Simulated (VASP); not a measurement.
Run report: BaTe, geometry relaxation

System: BaTe (Fm-3m, 2 atoms in the cell).
Method: DFT, plane waves, PAW, settings varied from a PBE run (VASP 6.6.1).

The structure was built on a prototype by a generator.

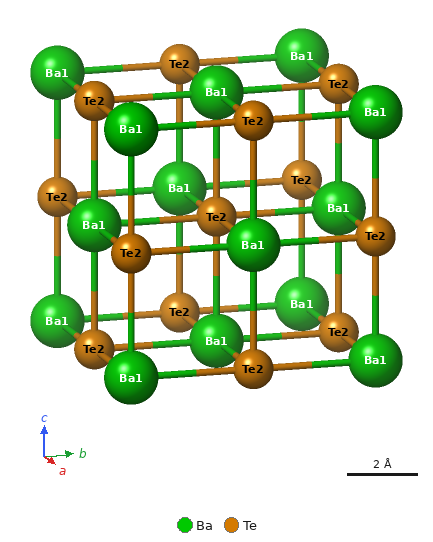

Fig. 1: The input geometry (ball-and-stick view of the cell 4 times as large as that of the calculation, set on its symmetry axes, seen slightly off an axis; atoms are numbered from 1 in the order of the input).

### INCAR
```
SIGMA = 0.020000
EDIFF = 1.00e-07
EDIFFG = -5.00e-03
GGA = PE
PREC = Accurate
ISIF = 3
ISMEAR = -1
NBANDS = 15
NELM = 120
NSW = 40
LASPH = .TRUE.
LCHARG = .FALSE.
LWAVE = .FALSE.
LREAL = .FALSE.
ENCUT = 600
IBRION = 1
```

### KPOINTS
```
KPOINTS created by Atomic Simulation Environment
0
Gamma
6 6 6
0 0 0
```

### POSCAR
```
Ba Te
 1.0000000000000000
     0.0000000000000000    3.6605770000000000    3.6605770000000000
     3.6605770000000000    0.0000000000000000    3.6605770000000000
     3.6605770000000000    3.6605770000000000    0.0000000000000000
 Ba  Te
   1   1
Cartesian
  0.0000000000000000  0.0000000000000000  0.0000000000000000
  3.6605770000000000  3.6605770000000000  3.6605770000000000
```

Machine: 1 CPU thread, shared host.

Launch command:
```bash
mpirun -np 1 vasp_std
```

### OSZICAR
```
N       E                     dE             d eps       ncg     rms          rms(c)
DAV:   1     0.922674600972E+02    0.92267E+02   -0.67138E+03   480   0.988E+02
DAV:   2    -0.201912000555E+01   -0.94287E+02   -0.86623E+02   641   0.160E+02
DAV:   3    -0.847675110302E+01   -0.64576E+01   -0.64119E+01   634   0.450E+01
DAV:   4    -0.869698009919E+01   -0.22023E+00   -0.22019E+00   627   0.831E+00
DAV:   5    -0.870138285260E+01   -0.44028E-02   -0.44027E-02   691   0.100E+00    0.321E+00
DAV:   6    -0.854878802518E+01    0.15259E+00   -0.17903E-01   550   0.199E+00    0.209E+00
DAV:   7    -0.855058117092E+01   -0.17931E-02   -0.12567E-01   607   0.191E+00    0.855E-01
DAV:   8    -0.856098510203E+01   -0.10404E-01   -0.19533E-02   480   0.965E-01    0.195E-01
DAV:   9    -0.856124055590E+01   -0.25545E-03   -0.12529E-03   648   0.209E-01    0.769E-02
DAV:  10    -0.856154440455E+01   -0.30385E-03   -0.49979E-04   494   0.150E-01    0.162E-02
DAV:  11    -0.856157072963E+01   -0.26325E-04   -0.67647E-05   615   0.469E-02    0.230E-02
DAV:  12    -0.856156801421E+01    0.27154E-05   -0.12534E-05   578   0.193E-02    0.582E-03
DAV:  13    -0.856156850282E+01   -0.48861E-06   -0.10864E-06   606   0.456E-03    0.234E-03
DAV:  14    -0.856156856859E+01   -0.65766E-07   -0.38496E-08   395   0.104E-03
   1 F= -.85615686E+01 E0= -.85615686E+01  d E =-.856157E+01
       N       E                     dE             d eps       ncg     rms          rms(c)
DAV:   1    -0.936194139279E+01   -0.80037E+00   -0.18861E+01   634   0.264E+01    0.413E+00
DAV:   2    -0.880350446595E+01    0.55844E+00   -0.84757E-01   529   0.638E+00    0.195E+00
DAV:   3    -0.862249977073E+01    0.18100E+00   -0.64644E-01   727   0.442E+00    0.810E-01
DAV:   4    -0.862605115312E+01   -0.35514E-02   -0.79538E-03   529   0.640E-01    0.549E-01
DAV:   5    -0.862942435118E+01   -0.33732E-02   -0.59931E-03   716   0.460E-01    0.130E-01
DAV:   6    -0.862951981161E+01   -0.95460E-04   -0.17252E-04   530   0.991E-02    0.737E-02
DAV:   7    -0.862960243276E+01   -0.82621E-04   -0.14802E-04   578   0.112E-01    0.228E-02
DAV:   8    -0.862961817008E+01   -0.15737E-04   -0.20912E-05   620   0.393E-02    0.663E-03
DAV:   9    -0.862961854079E+01   -0.37071E-06   -0.61875E-06   501   0.182E-02    0.371E-03
DAV:  10    -0.862961879867E+01   -0.25788E-06   -0.46566E-07   613   0.553E-03    0.194E-03
DAV:  11    -0.862961934581E+01   -0.54713E-06   -0.21922E-07   578   0.386E-03    0.732E-04
DAV:  12    -0.862961925813E+01    0.87679E-07   -0.52829E-09   247   0.570E-04
   2 F= -.86296193E+01 E0= -.86296193E+01  d E =-.680507E-01
       N       E                     dE             d eps       ncg     rms          rms(c)
DAV:   1    -0.863067792306E+01   -0.10586E-02   -0.24950E-02   606   0.967E-01    0.146E-01
DAV:   2    -0.862995780410E+01    0.72012E-03   -0.12865E-03   536   0.245E-01    0.703E-02
DAV:   3    -0.862970363644E+01    0.25417E-03   -0.86598E-04   713   0.165E-01    0.246E-02
DAV:   4    -0.862970601840E+01   -0.23820E-05   -0.11998E-05   529   0.247E-02    0.172E-02
DAV:   5    -0.862970674138E+01   -0.72298E-06   -0.70645E-06   746   0.153E-02    0.478E-03
DAV:   6    -0.862970645438E+01    0.28700E-06   -0.19115E-07   530   0.339E-03    0.258E-03
DAV:   7    -0.862970617191E+01    0.28247E-06   -0.15893E-07   522   0.367E-03    0.871E-04
DAV:   8    -0.862970603452E+01    0.13739E-06   -0.23089E-08   247   0.142E-03    0.256E-04
DAV:   9    -0.862970610637E+01   -0.71856E-07   -0.95573E-09   240   0.752E-04
   3 F= -.86297061E+01 E0= -.86297061E+01  d E =-.868482E-04
```

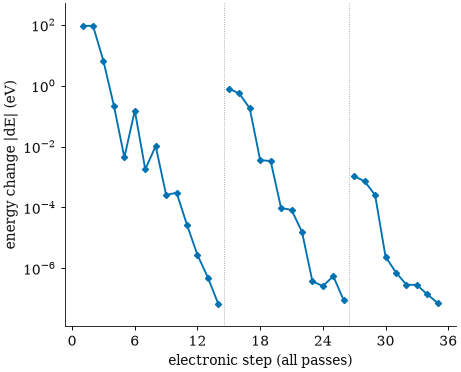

Fig. 2: Convergence of the self-consistent field: energy change |dE| against the electronic step. Each stretch between dotted lines is the SCF of one geometry step of a relaxation. The 3 ionic steps take 9 to 14 electronic steps each. The density is held fixed in the first few steps, and dE rises again when its update begins.

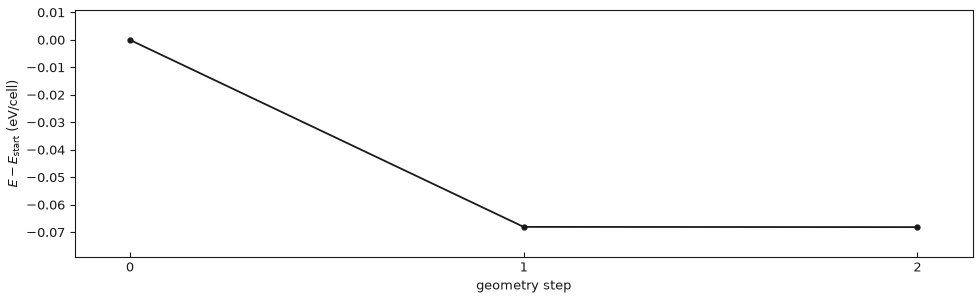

Fig. 3: Progress of the relaxation, step by step (steps are counted from 0).

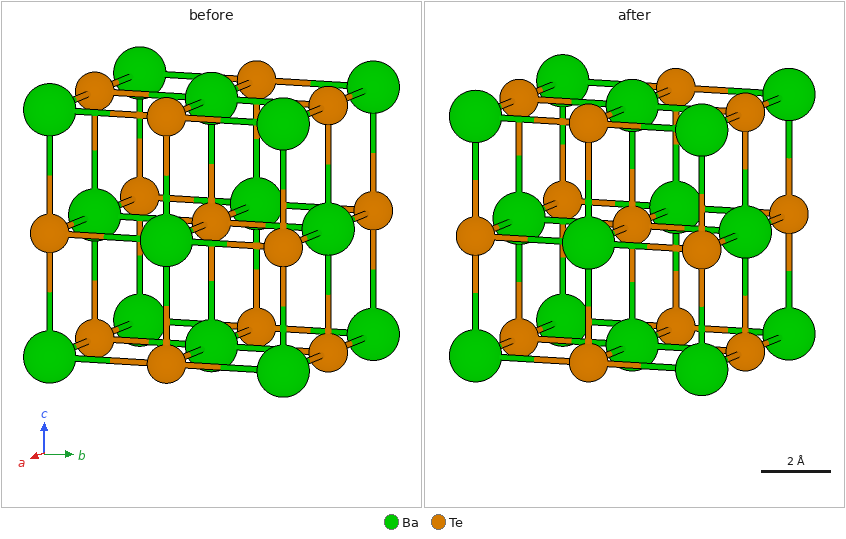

Fig. 4: Before (left) and after (right) the relaxation, at one scale (ball-and-stick view of the cell 4 times as large as that of the calculation, set on its symmetry axes, seen slightly off an axis). The atoms keep their places relative to the cell (all moves are under 0.005 Å). The volume changes by −9.2 %, with a = b = c 7.321 → 7.090 Å (−3.2 %). Among the contacts that change: Ba1–Te2 3.661 → 3.545 Å. The space group stays Fm-3m (No. 225). Over 2 geometry steps the energy falls by 68.1 meV per cell of the calculation. All forces vanish by symmetry, so only the cell relaxes. (Atoms are counted from 1 in the order of the input.)

### Parts of OUTCAR
```
k-points           NKPTS =     16   k-points in BZ     NKDIM =     16   number of bands    NBANDS=     15

   NELECT =      16.0000    total number of electrons

   dimension x,y,z NGX =    42 NGY =   42 NGZ =   42
   dimension x,y,z NGXF=    84 NGYF=   84 NGZF=   84

  energy-cutoff  :      600.00
  volume of cell :       89.11
      direct lattice vectors                 reciprocal lattice vectors
    -0.000000000  3.545106918  3.545106918    -0.141039470  0.141039470  0.141039470
     3.545106918 -0.000000000  3.545106918     0.141039470 -0.141039470  0.141039470
     3.545106918  3.545106918  0.000000000     0.141039470  0.141039470 -0.141039470

 k-points in reciprocal lattice and weights: KPOINTS created by Atomic Simulation Env
   0.00000000  0.00000000  0.00000000       0.005
   0.16666667  0.00000000  0.00000000       0.037
   0.33333333  0.00000000  0.00000000       0.037
   0.50000000  0.00000000  0.00000000       0.019
   0.16666667  0.16666667  0.00000000       0.028
   0.33333333  0.16666667  0.00000000       0.111
   0.50000000  0.16666667  0.00000000       0.111
  -0.33333333  0.16666667  0.00000000       0.111
  -0.16666667  0.16666667  0.00000000       0.056
   0.33333333  0.33333333  0.00000000       0.028
   0.50000000  0.33333333  0.00000000       0.111
  -0.33333333  0.33333333  0.00000000       0.056
   0.50000000  0.50000000  0.00000000       0.014
   0.50000000  0.33333333  0.16666667       0.111
  -0.33333333  0.33333333  0.16666667       0.111
  -0.33333333  0.50000000  0.16666667       0.056

 E-fermi :   2.5115

 k-point     1 :       0.0000    0.0000    0.0000
  band No.  band energies     occupation
      1     -25.0816      2.00000
      2     -10.2250      2.00000
      3     -10.2250      2.00000
      4     -10.2250      2.00000
      5      -7.4175      2.00000
      6       2.0404      2.00000
      7       2.0404      2.00000
      8       2.0404      2.00000
      9       4.8047      0.00000
     10       4.9868      0.00000
     11       4.9868      0.00000
     12       4.9868      0.00000
     13       5.5638      0.00000
     14       5.5638      0.00000
     15       9.0214      0.00000

 k-point     2 :       0.1667    0.0000    0.0000
  band No.  band energies     occupation
      1     -25.0790      2.00000
      2     -10.3223      2.00000
      3     -10.2277      2.00000
      4     -10.2277      2.00000
      5      -7.2539      2.00000
      6       1.2727      2.00000
      7       1.6909      2.00000
      8       1.6909      2.00000
      9       5.0070      0.00000
     10       5.3081      0.00000
     11       5.3081      0.00000
     12       5.8762      0.00000
     13       6.2771      0.00000
     14       6.2771      0.00000
     15       9.7990      0.00000

 k-point     3 :       0.3333    0.0000    0.0000
  band No.  band energies     occupation
      1     -25.0737      2.00000
      2     -10.4942      2.00000
      3     -10.2331      2.00000
      4     -10.2331      2.00000
      5      -6.9394      2.00000
      6       0.2927      2.00000
      7       1.1866      2.00000
      8       1.1866      2.00000
      9       5.4231      0.00000
     10       6.1290      0.00000
     11       6.1290      0.00000
     12       7.2154      0.00000
     13       7.8322      0.00000
     14       7.8322      0.00000
     15       9.9117      0.00000

 k-point     4 :       0.5000    0.0000    0.0000
  band No.  band energies     occupation
      1     -25.0710      2.00000
      2     -10.5715      2.00000
      3     -10.2357      2.00000
      4     -10.2357      2.00000
      5      -6.7848      2.00000
      6      -0.0931      2.00000
      7       0.9864      2.00000
      8       0.9864      2.00000
      9       6.1783      0.00000
     10       6.7016      0.00000
     11       6.8441      0.00000
     12       6.8441      0.00000
     13       8.8999      0.00000
     14       8.8999      0.00000
     15       9.2532      0.00000

 k-point     5 :       0.1667    0.1667    0.0000
  band No.  band energies     occupation
      1     -25.0781      2.00000
      2     -10.3137      2.00000
      3     -10.2427      2.00000
      4     -10.2427      2.00000
      5      -7.2387      2.00000
      6       0.9726      2.00000
      7       1.8515      2.00000
      8       1.8515      2.00000
      9       4.5244      0.00000
     10       5.3371      0.00000
     11       5.7403      0.00000
     12       5.7792      0.00000
     13       5.7792      0.00000
     14       7.4651      0.00000
     15      10.0412      0.00000

 k-point     6 :       0.3333    0.1667    0.0000
  band No.  band energies     occupation
      1     -25.0737      2.00000
      2     -10.4265      2.00000
      3     -10.2543      2.00000
      4     -10.2507      2.00000
      5      -7.0563      2.00000
      6       0.4924      2.00000
      7       1.3734      2.00000
      8       1.5141      2.00000
      9       4.6060      0.00000
     10       6.1157      0.00000
     11       6.3387      0.00000
     12       6.6844      0.00000
     13       6.7750      0.00000
     14       8.7233      0.00000
     15       9.8961      0.00000

 k-point     7 :       0.5000    0.1667    0.0000
  band No.  band energies     occupation
      1     -25.0701      2.00000
      2     -10.5165      2.00000
      3     -10.2687      2.00000
      4     -10.2510      2.00000
      5      -6.8921      2.00000
      6       0.1984      2.00000
      7       1.0163      2.00000
      8       1.1351      2.00000
      9       5.3625      0.00000
     10       6.7369      0.00000
     11       6.9978      0.00000
     12       7.1993      0.00000
     13       7.9546      0.00000
     14       8.7496      0.00000
     15       9.1325      0.00000

 k-point     8 :      -0.3333    0.1667    0.0000
  band No.  band energies     occupation
      1     -25.0710      2.00000
      2     -10.5017      2.00000
      3     -10.2809      2.00000
      4     -10.2361      2.00000
      5      -6.9012      2.00000
      6       0.1973      2.00000
      7       1.0349      2.00000
      8       1.1977      2.00000
      9       5.7013      0.00000
     10       6.2338      0.00000
     11       6.6123      0.00000
     12       6.9575      0.00000
     13       7.6372      0.00000
     14       9.2340      0.00000
     15      10.0068      0.00000

 k-point     9 :      -0.1667    0.1667    0.0000
  band No.  band energies     occupation
      1     -25.0754      2.00000
      2     -10.4061      2.00000
      3     -10.2626      2.00000
      4     -10.2244      2.00000
      5      -7.0804      2.00000
      6       0.6360      2.00000
      7       1.2704      2.00000
      8       1.6064      2.00000
      9       5.2778      0.00000
     10       5.4962      0.00000
     11       5.7266      0.00000
     12       6.2361      0.00000
     13       7.3695      0.00000
     14       7.7216      0.00000
     15      10.1836      0.00000

 k-point    10 :       0.3333    0.3333    0.0000
  band No.  band energies     occupation
      1     -25.0711      2.00000
      2     -10.3986      2.00000
      3     -10.2782      2.00000
      4     -10.2782      2.00000
      5      -7.1421      2.00000
      6       0.5848      2.00000
      7       1.6815      2.00000
      8       1.6815      2.00000
      9       3.8867      0.00000
     10       6.0829      0.00000
     11       6.1539      0.00000
     12       7.2252      0.00000
     13       7.2252      0.00000
     14       8.7841      0.00000
     15       9.9516      0.00000

 k-point    11 :       0.5000    0.3333    0.0000
  band No.  band energies     occupation
      1     -25.0684      2.00000
      2     -10.4138      2.00000
      3     -10.3172      2.00000
      4     -10.2812      2.00000
      5      -7.1099      2.00000
      6       0.7678      2.00000
      7       1.2490      2.00000
      8       1.4677      2.00000
      9       4.1980      0.00000
     10       6.8574      0.00000
     11       6.9987      0.00000
     12       7.2704      0.00000
     13       7.3975      0.00000
     14       7.7101      0.00000
     15       9.5723      0.00000

 k-point    12 :      -0.3333    0.3333    0.0000
  band No.  band energies     occupation
      1     -25.0684      2.00000
      2     -10.4354      2.00000
      3     -10.3512      2.00000
      4     -10.2602      2.00000
      5      -6.9863      2.00000
      6       0.5250      2.00000
      7       1.0704      2.00000
      8       1.1580      2.00000
      9       5.2470      0.00000
     10       6.5608      0.00000
     11       6.7894      0.00000
     12       6.8406      0.00000
     13       8.2072      0.00000
     14       8.4113      0.00000
     15       9.8694      0.00000

 k-point    13 :       0.5000    0.5000    0.0000
  band No.  band energies     occupation
      1     -25.0675      2.00000
      2     -10.4019      2.00000
      3     -10.2961      2.00000
      4     -10.2961      2.00000
      5      -7.2216      2.00000
      6       0.9211      2.00000
      7       1.6585      2.00000
      8       1.6585      2.00000
      9       3.6397      0.00000
     10       6.4051      0.00000
     11       6.5218      0.00000
     12       7.4588      0.00000
     13       7.6465      0.00000
     14       7.6465      0.00000
     15       9.6903      0.00000

 k-point    14 :       0.5000    0.3333    0.1667
  band No.  band energies     occupation
      1     -25.0702      2.00000
      2     -10.4448      2.00000
      3     -10.3025      2.00000
      4     -10.2610      2.00000
      5      -7.0092      2.00000
      6       0.4617      2.00000
      7       1.1503      2.00000
      8       1.3652      2.00000
      9       4.8294      0.00000
     10       6.3011      0.00000
     11       6.8617      0.00000
     12       7.0306      0.00000
     13       7.5217      0.00000
     14       8.8119      0.00000
     15       9.3634      0.00000

 k-point    15 :      -0.3333    0.3333    0.1667
  band No.  band energies     occupation
      1     -25.0684      2.00000
      2     -10.4461      2.00000
      3     -10.3213      2.00000
      4     -10.2795      2.00000
      5      -6.9862      2.00000
      6       0.5301      2.00000
      7       1.0869      2.00000
      8       1.1318      2.00000
      9       5.6055      0.00000
     10       5.7178      0.00000
     11       7.2424      0.00000
     12       7.2502      0.00000
     13       7.4284      0.00000
     14       9.1158      0.00000
     15       9.8590      0.00000

 k-point    16 :      -0.3333    0.5000    0.1667
  band No.  band energies     occupation
      1     -25.0675      2.00000
      2     -10.3755      2.00000
      3     -10.3354      2.00000
      4     -10.3226      2.00000
      5      -7.0959      2.00000
      6       0.9975      2.00000
      7       1.0085      2.00000
      8       1.3088      2.00000
      9       4.6229      0.00000
     10       6.5209      0.00000
     11       6.6309      0.00000
     12       7.1754      0.00000
     13       7.6545      0.00000
     14       8.3275      0.00000
     15       9.9527      0.00000

  Total       -0.0056460     -0.0056460     -0.0056460      0.0000000      0.0000000      0.0000000
  in kB       -0.1015155     -0.1015155     -0.1015155      0.0000000      0.0000000      0.0000000
  external PRESSURE =      -0.1015155 kB  Pullay stress =       0.0000000 kB

 POSITION                                       TOTAL-FORCE (eV/Angst)
 -----------------------------------------------------------------------------------
      0.00000     -0.00000      0.00000        -0.000000     -0.000000     -0.000000
      3.54511      3.54511      3.54511         0.000000      0.000000      0.000000
 -----------------------------------------------------------------------------------
    total drift:                               -0.000000     -0.000000     -0.000000

  FREE ENERGIE OF THE ION-ELECTRON SYSTEM (eV)
  ---------------------------------------------------
  free  energy   TOTEN  =        -8.6297061064 eV

  energy  without entropy=       -8.6297061064  energy(sigma->0) =       -8.62970611
```

### CONTCAR
```
Ba Te
   1.00000000000000
    -0.0000000000000000    3.5451069180269901    3.5451069180269901
     3.5451069180269901   -0.0000000000000000    3.5451069180269901
     3.5451069180269901    3.5451069180269901    0.0000000000000000
  Ba              Te
     1     1
Direct
     0.0000000000000000    0.0000000000000000   -0.0000000000000000
     0.5000000000000000    0.5000000000000000    0.5000000000000000

  0.00000000E+00  0.00000000E+00  0.00000000E+00
  0.00000000E+00  0.00000000E+00  0.00000000E+00
```

### Trajectory as extended XYZ (Å, eV, eV/Å), 3 frames, from step=None to step=None
```
2
Lattice="0.0000 3.6606 3.6606 3.6606 0.0000 3.6606 3.6606 3.6606 0.0000" Properties=species:S:1:pos:R:3:forces:R:3 step=None energy=-8.56157
Ba    0.0000    0.0000    0.0000    0.0000   0.0000   0.0000
Te    3.6606    3.6606    3.6606    0.0000   0.0000   0.0000
2
Lattice="-0.0000 3.5407 3.5407 3.5407 -0.0000 3.5407 3.5407 3.5407 0.0000" Properties=species:S:1:pos:R:3:forces:R:3 step=None energy=-8.62962
Ba    0.0000    0.0000    0.0000    0.0000   0.0000   0.0000
Te    3.5407    3.5407    3.5407    0.0000   0.0000   0.0000
2
Lattice="-0.0000 3.5451 3.5451 3.5451 -0.0000 3.5451 3.5451 3.5451 0.0000" Properties=species:S:1:pos:R:3:forces:R:3 step=None energy=-8.62971
Ba    0.0000    0.0000    0.0000    0.0000   0.0000   0.0000
Te    3.5451    3.5451    3.5451    0.0000   0.0000   0.0000
```

### Summary

| quantity | value |
| --- | --- |
| outcome | converged |
| space group (tolerance 0.01 Å) | Fm-3m (225) |
| electrons treated | 16 |
| free energy | −8.6297 eV |
| Fermi energy | 2.511 eV |
| pressure | −0.01 GPa |
| final volume | 89.11 Å³ |
| largest force (length of the vector) at the end | under 0.001 eV/Å |
| final cell | a = 5.014 Å, b = 5.014 Å, c = 5.014 Å, α = 60.00°, β = 60.00°, γ = 60.00° |
| wall time | 40 s |
| peak memory | 0.28 GiB |

### Remarks

Settings noted for this run: ENCUT = 600; IBRION = 1. The volume changed by more than 5 % on the plane waves of the start, so the result carries a basis error; a second relaxation from the end is advised.

Hardware used: one MPI rank of Intel Xeon 6975P-C. The machine was shared with other jobs.
